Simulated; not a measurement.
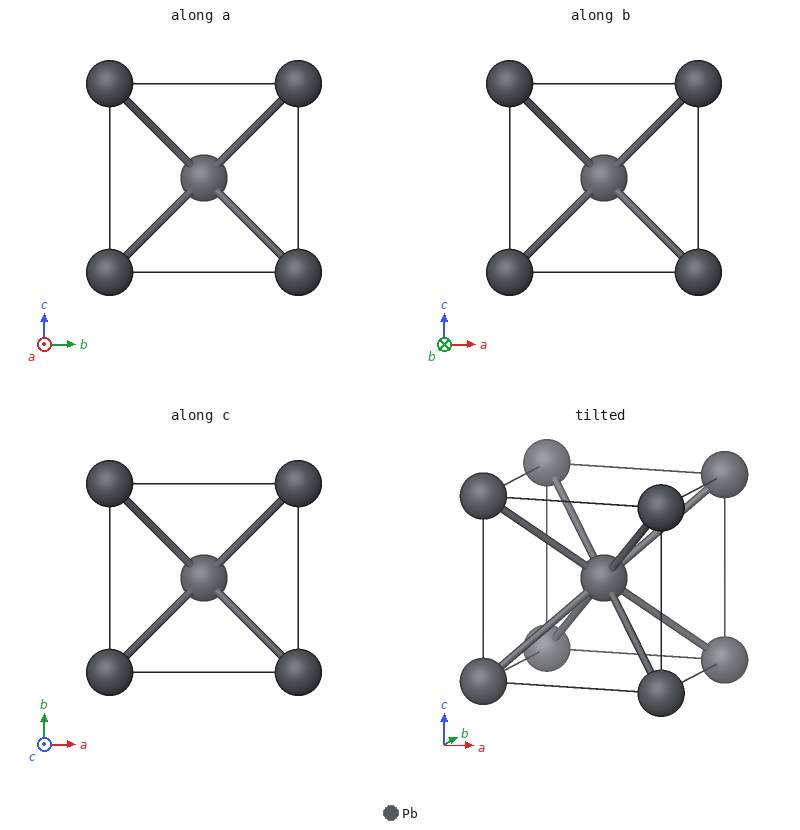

View along the a axis, along the b axis, along the c axis and slightly off an axis, drawn as a ball-and-stick model. Lines trace the edges of the conventional unit cell.

Lattice parameters: a = 4.057 Å, b = 4.057 Å, c = 4.057 Å, α = 90.00°, β = 90.00°, γ = 90.00°. Put a along x and b in the xy plane.

### Convert the drawing into a POSCAR file.

```
Pb
1.0
     4.057    0.000    0.000
     0.000    4.057    0.000
     0.000    0.000    4.057
Pb
2
Direct
  0.0000 0.0000 0.0000
  0.5000 0.5000 0.5000
```

The model was built from a structure type filled with this element by a generator (whether the element takes this form wasn't checked). Earlier steps of the study may have refined or changed the cell and positions. It was run through an electronic-structure code as a DFT input.

The BLYP equation of state behind this took 0.69 s of wall time on 2 threads of Arm Neoverse V2. The host was shared, and the program was a development build.
